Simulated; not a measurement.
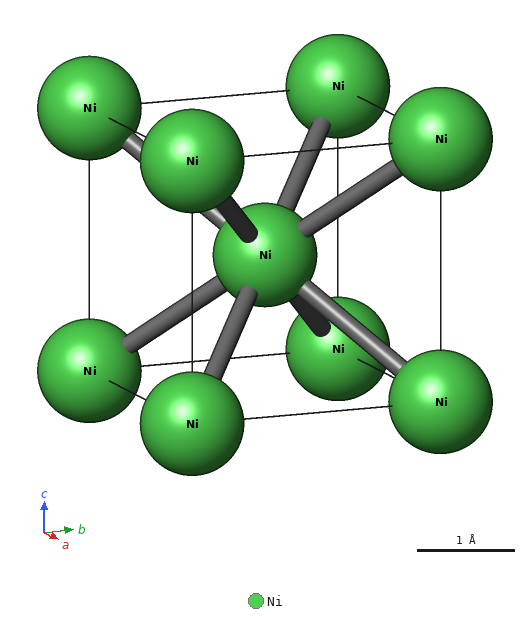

Figure 1. The input geometry (ball-and-stick view of the cell 2 times as large as that of the calculation, set on its symmetry axes, seen slightly off an axis). Near neighbours in the crystal (not all of them lie inside the picture): Ni has 8 Ni at 2.41 Å.

Run report: Ni, single-point calculation

Ni (Im-3m, 1 atom in the cell), computed with DFT HSE06, scalar-relativistic, plane waves, PAW, spin-polarised (unnamed code).

The structure was made by a generator; it need not be a known phase. Figures and captions count atoms from 1; the log counts them from 0 in places.

Input file
```yaml
crystal:
  lattice:
    - [-1.3934888238, 1.3934888238, 1.3934888238]
    - [1.3934888238, -1.3934888238, 1.3934888238]
    - [1.3934888238, 1.3934888238, -1.3934888238]
  atoms:
    - { symbol: Ni, position: [0.0, 0.0, 0.0], spin: 0.87 }
basis:
  ecutwfc: 420
  ecutrho_ratio: 4
kpoints:
  mp_grid: { grid: [10, 10, 10] }
  band_path:
    path:
      - [[0.0, 0.0, 0.0], [0.5, -0.5, 0.5], [0.0, 0.0, 0.5], [0.0, 0.0, 0.0], [0.25, 0.25, 0.25], [0.5, -0.5, 0.5]]
      - [[0.25, 0.25, 0.25], [0.0, 0.0, 0.5]]
    npoints: 4
hamiltonian:
  xc: hse06
scf:
  occupations: { method: gaussian, width: 0.05 }
  n_extra_bands: 8
output:
  forces: true
  stress: true
  eigenvalues: true
  populations: true
  dos: { projected: true, de: 0.02 }
  bader: false
magnetization:
  spin_polarized: true
checkpoint:
  read: start.run
  write: ck
  compress: false
  write_wavefunctions: false
  write_every: 100000
```

Run on 4 threads of an x86-64 CPU, shared host.

What the program printed
```
Warning: output.stress: scf.convergence.dr2_threshold = 1e-7 eV (the SCF's general default) is looser than the 1e-10 eV advised for a printed stress (1e-10 eV for each atom of the cell: 1). What an SCF threshold leaves in a stress goes as its square root, and in the free energy as the threshold itself, and one threshold admits the most on a small cell: of the crystals measured, under no hybrid functional and no lock of the moments, on runs that ended without the residual-converged pass, on stresses that held no estimate of that error, the worst erred by over 100 MPa in a component at 1e-7 eV an atom and by under 5 at 1e-10. Set scf.convergence.dr2_threshold to 1e-10 eV or tighter. The threshold is an SCF's pass mark: one that does not reach it within its budget of iterations ends unconverged, or closes short of it on a stop that the run arms, and scf.convergence.dr2_threshold's page says what that costs each kind of run
Warning: output.stress: scf.exx.energy_threshold = 1e-6 eV is looser than the 1e-8 eV advised for a stress under a hybrid functional (1e-8 eV for each atom of the cell: 1). Every SCF of the exchange loop can meet its threshold on dr2 while the loop round them stops early: no threshold on dr2 bounds what that leaves in the stress. Set scf.exx.energy_threshold to 1e-8 eV or tighter. The threshold is the loop's pass mark: a loop that does not reach it within its budget of cycles ends unconverged, and scf.exx.energy_threshold's page has the law
scf.n_extra_bands = 8 over 9 filled bands (N_el = 18.0): the run solves 17 bands
Engine: dft, x86_64-unknown-linux-gnu
Pseudopotentials: kind: paw
Pseudopotential: Ni, paw, valence charge 18, recommended cutoff 420 eV (normal), Ni.paw
Functional definition: HSE06
  parameter a = 0.25
  parameter omega = 0.11/bohr
  exchange = pbe_x - a*pbe_x_sr(omega) + a*exact_x_sr(omega)
  correlation = pbe_c
Crystal: 1 atoms, lattice volume = 10.824 Å³
Basis set: ecut = 420 eV, 201 PW (Γ), exchange–correlation on 36×36×36 points (8 copies of the dense FFT grid, shifted against one another)
Bands: 17, of which v1, the nominal top of the filled ones, is band 9 counted from 1 (8 counted from 0)
Symmetry: 48 space group operations
Space group: Im-3m (ITA 229), of the structure as read, at distance tolerance 2.2e-5 Å
Magnetic group: BNS 229.140 (UNI 1642), of the structure as read, at distance tolerance 2.2e-5 Å
k-points: 47 of 1000
Non-local potential: Ni, projectors of the file, l = 0: 3, l = 1: 2, l = 2: 3, l = 3: 1
PAW form: soft (Blöchl's): semilocal exchange-correlation on the pseudo side does not see the compensation charge
PAW frozen core: Ni, regenerated for the run's functional, and the local potential with it (the file was generated under x = pbe(κ = 0.804, μ = 0.2195149727645171), c = pbe(β = 0.06672455060314922))
PAW one-centre angular grid: Ni, 590 points (default); XC on 96 Gauss nodes
Initial density: read from a saved state, or passed on in memory by an earlier SCF of this step, an earlier step, the calling program or the single point that the run made first
Stability of the state it starts from, as read at its close in the collinear treatment: not read, because the functional holds exact exchange (a hybrid, or Hartree-Fock), whose exchange loop this test does not read (fock_operator); its run was given moments
Starting moments: Σ|m| = 0.87 μB on 1 of 1 site; this step starts from the density that it was given
Initial wavefunctions: pseudopotential atomic-orbital guess
Functional: x = pbe(κ = 0.804, μ = 0.2195149727645171) + 0.25 (exact − pbe) at short range (hse, ω = 0.20786987370883472 Å⁻¹), c = pbe(β = 0.06672455060314922); HSE06 as pw.x's `hse` composes it (authors' and Libxc's form: `xc: wpbeh`)
Exchange kernel: α = 0.2500, screened, ω = 0.2079 Å⁻¹, Wigner–Seitz truncation, v(0) = 1046.7339 eV·Å³, q-mesh 10×10×10, nearest image of the exchange supercell L = 24.14 Å, pair-density grid 12×12×12, without the augmentation charges, whose exchange is taken in its separable form by FFT convolution over the k-point mesh (sized by the pseudopotential files, 15×15×15 at the most), smooth part of the exact exchange by density-matrix convolution
Frozen-core exchange: fock
iter 1 solved again at ethr=1.03e-4 eV; its pass at ethr=1.00e-1 eV (dr2=1.85e-2 eV) is discarded
SCF iter   1: F=—  HF=-5837.440388 eV  |F-HF|=—  |Δ(HF+E_count)|=         —  Δρ=1.59e-2 (↑1.59e-2 ↓9.55e-3)  dr2=3.70e-2  dr2_m=7.95e-3  M=0.666 μB ∫|m|=0.913 μB  β_m=0.30  ethr=1.03e-4  ⟨swp⟩=3.1  Hψ=6567  notcnv=0
preconditioner: auto → none  [insulator: Δε(μ)=0.100 eV  Ē_g=26.483 eV  σ=0.050 eV  W_gap=0.72  n_scr=0 (ndim 8)  ℏωp=35.7 eV  f_vac=0.000  D(μ)=0.82/eV (n_scr^D=12)]
SCF iter   2: F=—  HF=-5837.487676 eV  |F-HF|=—  |Δ(HF+E_count)|=   4.73e-2  Δρ=1.03e-2 (↑9.64e-4 ↓1.03e-2)  dr2=1.91e-2  dr2_m=2.99e-3  M=0.666 μB ∫|m|=0.917 μB  β_m=0.37  ethr=9.95e-5  ⟨swp⟩=2.8  Hψ=3337  notcnv=0
iter 3 solved again at ethr=1.05e-6 eV; its pass at ethr=2.08e-5 eV (dr2=1.88e-4 eV) is discarded
SCF iter   3: F=—  HF=-5837.493643 eV  |F-HF|=—  |Δ(HF+E_count)|=   5.97e-3  Δρ=3.18e-3 (↑1.20e-3 ↓3.18e-3)  dr2=1.55e-2  dr2_m=4.67e-4  M=0.666 μB ∫|m|=0.928 μB  β_m=0.44  ethr=1.05e-6  ⟨swp⟩=2.2  Hψ=5770  notcnv=0
SCF iter   4: F=—  HF=-5837.515397 eV  |F-HF|=—  |Δ(HF+E_count)|=   2.18e-2  Δρ=1.26e-3 (↑1.10e-3 ↓1.26e-3)  dr2=3.00e-3  dr2_m=5.95e-5  M=0.668 μB ∫|m|=0.944 μB  β_m=0.60  ethr=1.03e-6  ⟨swp⟩=3.2  Hψ=3206  notcnv=0
SCF iter   5: F=—  HF=-5837.520559 eV  |F-HF|=—  |Δ(HF+E_count)|=   5.16e-3  Δρ=4.60e-3 (↑4.60e-3 ↓3.56e-3)  dr2=1.74e-3  dr2_m=1.50e-3  M=0.690 μB ∫|m|=0.965 μB  β_m=0.80  ethr=6.13e-7  ⟨swp⟩=3.4  Hψ=3132  notcnv=0
SCF iter   6: F=—  HF=-5837.523342 eV  |F-HF|=—  |Δ(HF+E_count)|=   2.78e-3  Δρ=2.25e-3 (↑1.61e-3 ↓2.25e-3)  dr2=9.43e-4  dr2_m=7.89e-5  M=0.686 μB ∫|m|=0.975 μB  β_m=0.79  ethr=6.13e-7  ⟨swp⟩=3.3  Hψ=3059  notcnv=0
SCF iter   7: F=—  HF=-5837.523882 eV  |F-HF|=—  |Δ(HF+E_count)|=   5.40e-4  Δρ=3.14e-3 (↑1.46e-3 ↓3.14e-3)  dr2=3.07e-4  dr2_m=4.90e-4  M=0.677 μB ∫|m|=0.983 μB  β_m=0.82  ethr=6.13e-7  ⟨swp⟩=2.9  Hψ=2920  notcnv=0
SCF iter   8: F=—  HF=-5837.523972 eV  |F-HF|=—  |Δ(HF+E_count)|=   9.00e-5  Δρ=2.49e-3 (↑2.01e-3 ↓2.49e-3)  dr2=5.13e-5  dr2_m=4.97e-4  M=0.670 μB ∫|m|=0.986 μB  β_m=0.91  ethr=6.13e-7  ⟨swp⟩=2.7  Hψ=2631  notcnv=0
SCF iter   9: F=—  HF=-5837.524088 eV  |F-HF|=—  |Δ(HF+E_count)|=   1.15e-4  Δρ=1.12e-3 (↑1.12e-3 ↓1.12e-3)  dr2=3.31e-6  dr2_m=1.24e-4  M=0.667 μB ∫|m|=0.984 μB  β_m=0.95  ethr=1.40e-7  ⟨swp⟩=2.5  Hψ=2589  notcnv=0  defer=2
SCF iter  10: F=-5837.524113 eV  HF=-5837.524113 eV  |F-HF|=2.25e-7  |Δ(HF+E_count)|=   2.50e-5  Δρ=2.56e-4 (↑2.56e-4 ↓1.99e-4)  dr2=5.13e-7  dr2_m=5.10e-6  M=0.666 μB ∫|m|=0.984 μB  ethr=6.72e-10  ⟨swp⟩=4.1  Hψ=5280  notcnv=0
SCF 1 stopped early in 10 iterations: F = -5837.524113 eV  dr2 = 5.13e-7
  greatest PAW one-centre occupation: 1.002 electrons in one spin orbital (limit 2), on the Ni atom at site 0 (counted from 0), in its partial waves of l = 1
hybrid outer 1: dexx = +1.307e-1 eV, tail = 4.88e-4 eV
Initial density: handed on by an earlier stage of this run
Initial wavefunctions: those handed on with the density
Exchange kernel: α = 0.2500, screened, ω = 0.2079 Å⁻¹, Wigner–Seitz truncation, v(0) = 1046.7339 eV·Å³, q-mesh 10×10×10, nearest image of the exchange supercell L = 24.14 Å, pair-density grid 12×12×12, without the augmentation charges, whose exchange is taken in its separable form by FFT convolution over the k-point mesh (sized by the pseudopotential files, 15×15×15 at the most), smooth part of the exact exchange by density-matrix convolution
Frozen-core exchange: fock
SCF iter   1: F=—  HF=-5837.525344 eV  |F-HF|=—  |Δ(HF+E_count)|=         —  Δρ=2.29e-4 (↑2.03e-4 ↓2.29e-4)  dr2=1.18e-5  dr2_m=2.68e-7  M=0.666 μB ∫|m|=0.984 μB  β_m=0.30  ethr=1.35e-5  ⟨swp⟩=2.3  Hψ=3233  notcnv=0
preconditioner: auto → none  [insulator: Δε(μ)=0.111 eV  Ē_g=26.630 eV  σ=0.050 eV  W_gap=0.62  n_scr=0 (ndim 8)  ℏωp=35.7 eV  f_vac=0.000  D(μ)=0.27/eV (n_scr^D=0)]
SCF iter   2: F=—  HF=-5837.525354 eV  |F-HF|=—  |Δ(HF+E_count)|=   1.00e-5  Δρ=6.72e-5 (↑6.72e-5 ↓6.50e-5)  dr2=5.95e-7  dr2_m=1.49e-7  M=0.666 μB ∫|m|=0.984 μB  β_m=0.32  ethr=6.36e-8  ⟨swp⟩=4.0  Hψ=3720  notcnv=0
SCF iter   3: F=—  HF=-5837.525354 eV  |F-HF|=—  |Δ(HF+E_count)|=   6.27e-7  Δρ=5.09e-5 (↑5.09e-5 ↓4.84e-5)  dr2=1.78e-7  dr2_m=6.68e-8  M=0.666 μB ∫|m|=0.984 μB  β_m=0.50  ethr=2.79e-9  ⟨swp⟩=2.5  Hψ=2556  notcnv=0  defer=1
SCF iter   4: F=—  HF=-5837.525355 eV  |F-HF|=—  |Δ(HF+E_count)|=   1.76e-7  Δρ=5.94e-5 (↑5.94e-5 ↓5.54e-5)  dr2=7.98e-7  dr2_m=1.31e-8  M=0.666 μB ∫|m|=0.984 μB  β_m=0.49  ethr=9.54e-10  ⟨swp⟩=3.2  Hψ=3604  notcnv=0
SCF iter   5: F=—  HF=-5837.525354 eV  |F-HF|=—  |Δ(HF+E_count)|=   1.51e-7  Δρ=2.12e-5 (↑2.12e-5 ↓1.62e-5)  dr2=7.84e-8  dr2_m=1.48e-9  M=0.666 μB ∫|m|=0.984 μB  β_m=0.56  ethr=9.54e-10  ⟨swp⟩=2.7  Hψ=2554  notcnv=0
SCF iter   6: F=-5837.525354 eV  HF=-5837.525354 eV  |F-HF|=2.46e-10  |Δ(HF+E_count)|=   2.01e-8  Δρ=3.20e-6 (↑3.20e-6 ↓2.35e-6)  dr2=1.92e-10  dr2_m=6.27e-10  M=0.666 μB ∫|m|=0.984 μB  ethr=4.28e-10  ⟨swp⟩=2.7  Hψ=2651  notcnv=0
SCF 2 converged in 6 iterations: F = -5837.525354 eV  dr2 = 1.92e-10
  Residual-converged pass: ⟨swp⟩=3.1  Hψ=3157  notcnv=0  max |occ|·‖R‖ = 2.4e-6 eV (tolerance 2.4e-6 eV)  dr2=1.68e-10  dr2_m=6.42e-10  dr2_onsite=1.22e-9  max |Δocc| = 1.2e-11
hybrid outer 2: dexx = +3.042e-6 eV, tail = 6.20e-7 eV, Δε = 2.39e-2 eV (about 1.51e-3 eV left of the loop's levels)
Exchange kernel: α = 0.2500, screened, ω = 0.2079 Å⁻¹, Wigner–Seitz truncation, v(0) = 1046.7339 eV·Å³, q-mesh 10×10×10, nearest image of the exchange supercell L = 24.14 Å, pair-density grid 12×12×12, without the augmentation charges, whose exchange is taken in its separable form by FFT convolution over the k-point mesh (sized by the pseudopotential files, 15×15×15 at the most), smooth part of the exact exchange by density-matrix convolution
Frozen-core exchange: fock
SCF iter   1: F=—  HF=-5837.525355 eV  |F-HF|=—  |Δ(HF+E_count)|=         —  Δρ=2.30e-5 (↑2.30e-5 ↓6.18e-6)  dr2=4.53e-8  dr2_m=1.10e-8  M=0.666 μB ∫|m|=0.984 μB  β_m=0.30  ethr=1.72e-8  ⟨swp⟩=2.7  Hψ=3302  notcnv=0
preconditioner: auto → none  [insulator: Δε(μ)=0.111 eV  Ē_g=26.628 eV  σ=0.050 eV  W_gap=0.62  n_scr=0 (ndim 8)  ℏωp=35.7 eV  f_vac=0.000  D(μ)=0.27/eV (n_scr^D=0)]
SCF iter   2: F=—  HF=-5837.525355 eV  |F-HF|=—  |Δ(HF+E_count)|=  6.48e-10  Δρ=1.17e-5 (↑1.12e-5 ↓1.17e-5)  dr2=1.40e-9  dr2_m=1.19e-8  M=0.666 μB ∫|m|=0.984 μB  β_m=0.35  ethr=2.35e-10  ⟨swp⟩=3.0  Hψ=2801  notcnv=0
SCF iter   3: F=—  HF=-5837.525355 eV  |F-HF|=—  |Δ(HF+E_count)|=   5.55e-9  Δρ=1.21e-5 (↑6.32e-6 ↓1.21e-5)  dr2=1.61e-9  dr2_m=7.95e-9  M=0.666 μB ∫|m|=0.984 μB  β_m=0.68  ethr=4.06e-12  ⟨swp⟩=3.5  Hψ=3208  notcnv=0
SCF iter   4: F=—  HF=-5837.525355 eV  |F-HF|=—  |Δ(HF+E_count)|=   9.09e-9  Δρ=1.15e-5 (↑1.15e-5 ↓7.78e-6)  dr2=2.23e-8  dr2_m=3.52e-10  M=0.666 μB ∫|m|=0.984 μB  β_m=0.60  ethr=4.06e-12  ⟨swp⟩=4.0  Hψ=3665  notcnv=0
SCF iter   5: F=-5837.525355 eV  HF=-5837.525355 eV  |F-HF|=3.31e-10  |Δ(HF+E_count)|=   6.62e-9  Δρ=2.11e-6 (↑8.19e-7 ↓2.11e-6)  dr2=3.50e-10  dr2_m=6.34e-11  M=0.666 μB ∫|m|=0.984 μB  ethr=4.06e-12  ⟨swp⟩=3.6  Hψ=3458  notcnv=0
SCF 3 converged in 5 iterations: F = -5837.525355 eV  dr2 = 3.50e-10
  Residual-converged pass: ⟨swp⟩=1.6  Hψ=1683  notcnv=0  max |occ|·‖R‖ = 2.4e-6 eV (tolerance 2.4e-6 eV)  dr2=3.50e-10  dr2_m=6.34e-11  dr2_onsite=1.95e-10  max |Δocc| = 1.3e-14
```

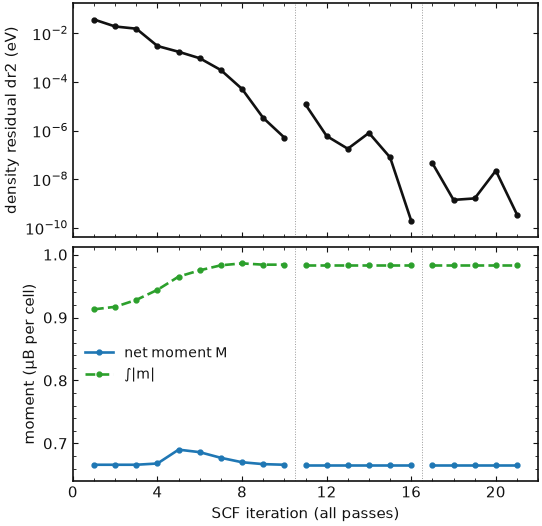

Figure 2. Convergence of the self-consistent field: density residual dr2 and magnetic moment against the SCF iteration. Each stretch between dotted lines is one SCF of the hybrid functional between two exact rebuilds of the exchange operator by the outer loop. Early passes are stopped at a loose threshold. The passes take 10, 6 and 5 iterations. The net moment stays at 0.7 μB per cell.

```
hybrid outer 3: dexx = +2.072e-8 eV, tail = 1.37e-9 eV, Δε = 6.72e-4 eV (about 7.94e-5 eV left of the loop's levels), ΔF = 4.95e-30 eV/Å (tail 2.17e-30)
NSCF: frozen V_eff on 26 k-points
this state was not tested for a lower state beside it, because the functional holds exact exchange (a hybrid, or Hartree-Fock), whose exchange loop this test does not read (fock_operator); the stability check (scf.self_checks: high) cannot read this state: a pseudopotential is PAW: the check reads norm-conserving sets alone
hybrid SCF converged: 3 outer / 21 inner (+0 warm-up), last move |dexx| = 2.07e-8 eV, tail = 1.37e-9 eV
Magnetization: 0.6662 μB (9.3331 up, 8.6669 down)
Absolute magnetization: 0.9839 μB (∫|ρ↑−ρ↓|, with the PAW one-centre terms)
Spin contamination: 0.0755 ħ² per cell (⟨S²⟩ above its minimum at these occupations)
Per-site moments (μB) at R_I (Å): [(0.7893119607144763, 0.9956072950729105)]
Free energy (F): -5837.525355 eV
Frozen-core exchange: fock
Harris-Foulkes:  -5837.525355 eV  (|F-HF|=3.31e-10)
Internal energy: -5837.525020 eV  (E = F + TS)
E sigma→0 (E₀):  -5837.525188 eV
Entropy (-TS):   -0.000335 eV (-0.335 meV/atom)
Fermi energy:    17.741279 eV
--- Per-component energies (eV) ---
  E_band       = -335.265106
  E_kinetic    = 284.514121
  E_local      = -3445.554989  (includes V_loc(G=0)·N_el)
  E_nonlocal   = 643.519154
  E_hartree    = 1445.518346
  E_xc         = -68.121195
  E_vxc        = -86.940010  (∫ρ·V_xc dr)
  E_exx        = -95.698038  (= α·E_x^exact, valence–valence)
  E_paw        = -1555.392969  (= ΣΔE_a)
  E_vpaw       = -430.443171  (= ΣTr[D̂ρ^β])
  E_aug_tail   = 0.000423  (compensation charges beyond the density's cutoff)
  E_ewald      = -3046.093602
  E_core_change = -0.216269  (= ΣΔE_core)
  E_smearing   = -0.000335  (= −TS)
  E_closure    = 0.000000  (closes the sum)
  Σ components = -5837.525355   (vs F -5837.525355, Δ=0.00e0)
--- Forces (eV/Å), atoms counted from 1 ---
  atom   1  Ni    -0.00000000     0.00000000    -0.00000000
  max |Σ_I F_I| component: 4.21e-30 eV/Å
--- Stress (GPa, compression-positive) ---
       -0.008520      -0.000000      -0.000000
        0.000000      -0.008520      -0.000000
        0.000000       0.000000      -0.008520
  P = ⅓ Tr σ = -0.0085 GPa (-0.085 kbar)
--- Band table (eV; the first three rows and the last of 94) ---
  k-point 0 ↑: bands = ["-91.7155", "-50.4072", "-50.4072", "-50.4072", "8.0828", "13.6625", "13.6625", "13.6625", "15.3983", "15.3983", "45.5270", "45.5270", "45.5270", "50.5920", "50.5920", "52.3532", "52.3532"]
  k-point 1 ↑: bands = ["-91.7115", "-50.4321", "-50.4163", "-50.4079", "8.5497", "13.5680", "13.6664", "13.8693", "15.3084", "15.4147", "42.6821", "44.7135", "45.0579", "48.5724", "49.1916", "49.3629", "52.1440"]
  k-point 2 ↑: bands = ["-91.7010", "-50.4971", "-50.4401", "-50.4099", "9.8330", "13.3251", "13.7112", "14.4388", "15.1676", "15.4672", "37.5597", "42.4500", "44.2343", "45.1010", "47.6650", "50.2416", "53.9383"]
  k-point 46 ↓: bands = ["-90.2530", "-49.1343", "-49.1343", "-49.1343", "12.3114", "12.3114", "19.2540", "19.2540", "19.2540", "28.5251", "28.5251", "28.5251", "34.7271", "34.7271", "39.4018", "60.0400", "68.9677"]
--- Löwdin populations: 1 site ---
  site symbol       q [e]    m [muB]
     0     Ni     17.8007     0.7460
  spilling = 0.011073 (of n_electrons = 18.000000)
```

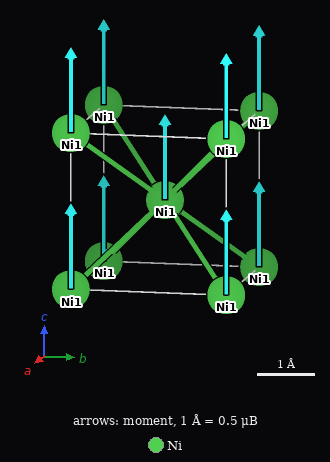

Figure 3. Magnetic moments of the sites as teal arrows (ball-and-stick view of the cell 2 times as large as that of the calculation, set on its symmetry axes, seen slightly off an axis; atoms are numbered from 1 in the order of the input); small moments hardly show. The run is collinear, so the axis drawn is arbitrary. Site moments: Ni1 (0.79 μB). They are counted near the atoms and needn't add up to the moment of the cell.

Key numbers

| quantity | value |
| --- | --- |
| outcome | converged |
| space group (tolerance 0.01 Å) | Im-3m (229) |
| electrons treated | 18 |
| free energy | −5837.5254 eV |
| Fermi energy | 17.741 eV |
| gap on the k-point mesh | none (metallic) |
| net moment of the cell | 0.67 μB |
| integrated absolute moment | 0.98 μB |
| pressure | −0.01 GPa |
| largest force (length of the vector) | under 0.001 eV/Å |
| wall time | 80 s (CPU time 4.9 min) |
| peak memory | 1.1 GiB |

The program warns: no lower state was ruled out; the exchange loop's threshold is looser than advised for the stress; the SCF threshold is looser than advised for the printed stress.
